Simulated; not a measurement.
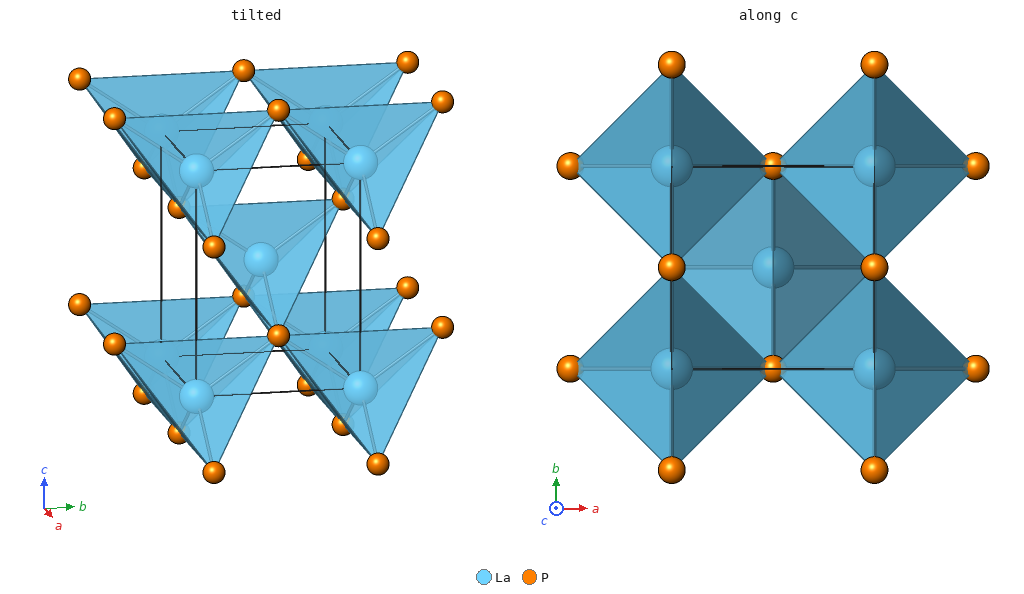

The image is a polyhedral drawing of a crystal, viewed slightly off an axis and along the c axis. The conventional unit cell is drawn as a box. Some neighbours outside the box are added.

LaP, space group I-4m2 (No. 119), a = 4.690 Å, b = 4.690 Å, c = 6.498 Å, α = 90.00°, β = 90.00°, γ = 90.00°. The model was built from a structure type filled with these elements by a generator (whether the compound takes this form wasn't checked). The cell was then strained or its atoms displaced on purpose. It was run through an electronic-structure code as a DFT input.

This one geometry was computed with an electronic-structure code (DFT, plane waves, PAW) at three levels of theory: r2SCAN, HSE06 and PBE. It was relaxed with r2SCAN and then strained.

### How does the band gap change with the level of theory?

PBE: a gap of 1.48 eV, direct; r2SCAN: a gap of 1.69 eV, direct; HSE06: a gap of 2.02 eV, direct.

### Collect the results in a table.

| level | cutoff (eV) | k-mesh of the run's cell | gap (eV) | pressure (GPa) |
| --- | --- | --- | --- | --- |
| r2SCAN | 500 | 6×6×6 | 1.69 | 1.0 |
| HSE06 | 420 | 4×4×4 | 2.02 | 0.7 |
| PBE | 420 | 6×6×6 | 1.48 | 0.8 |

Gaps are taken on the k-mesh, the band path or extra points of each run.

Wall-clock times with 2 atoms in the input: PBE single point, 0.75 s; r2SCAN single point, 2.1 s; HSE06 single point, 17 s. They ran on 4 threads (processor not recorded). Launch command: `dft run input.yaml --threads 4 --pin off --max-ram 3686MiB --backend cpu --events-out ev --progress --plain --runs-dir out`. This isn't a like-for-like benchmark. The program was a development build.
